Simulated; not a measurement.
W (Fm-3m, No. 225): a calculation's starting geometry; the starting structure was generated, so it need not be a known form of this composition.

```cif
data_structure
_symmetry_space_group_name_H-M 'P 1'
_symmetry_Int_Tables_number 1
_cell_length_a 3.9993
_cell_length_b 3.9993
_cell_length_c 3.9993
_cell_angle_alpha 90.000
_cell_angle_beta 90.000
_cell_angle_gamma 90.000
_cell_volume 63.97
loop_
_atom_site_label
_atom_site_type_symbol
_atom_site_fract_x
_atom_site_fract_y
_atom_site_fract_z
_atom_site_occupancy
W1 W 0.00000 0.00000 0.00000 1
W2 W 0.00000 0.50000 0.50000 1
W3 W 0.50000 0.00000 0.50000 1
W4 W 0.50000 0.50000 0.00000 1
```

Q: What will a map of the projected electrostatic potential along [001] show? Computed as the sum of neutral-atom potentials (tabulated electron scattering factors, B = 0.8 Å²) projected along the beam and smoothed by 0.25 Å; brighter is more positive.

A: The columns repeat on a square net with a repeat of 2.00 Å (plane group p4mm). All columns are alike (W). The shortest distance between visible columns is 2.00 Å in projection. Along the beam the structure repeats every 4.00 Å (by the cell; the image doesn't show it).

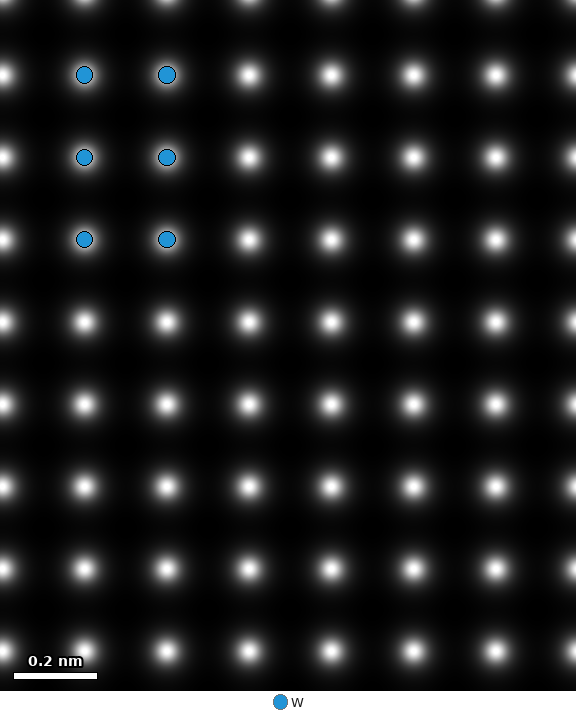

The simulated image, with the columns of the model marked in one corner.

Q: What mean inner potential do neutral atoms give for this crystal?

A: About 38 V (the sum of the forward scattering factors over the cell volume; bonding usually lowers the true value).

The run behind this took 1.6 s (wall time) on 2 threads (processor not recorded). The program was a development build.
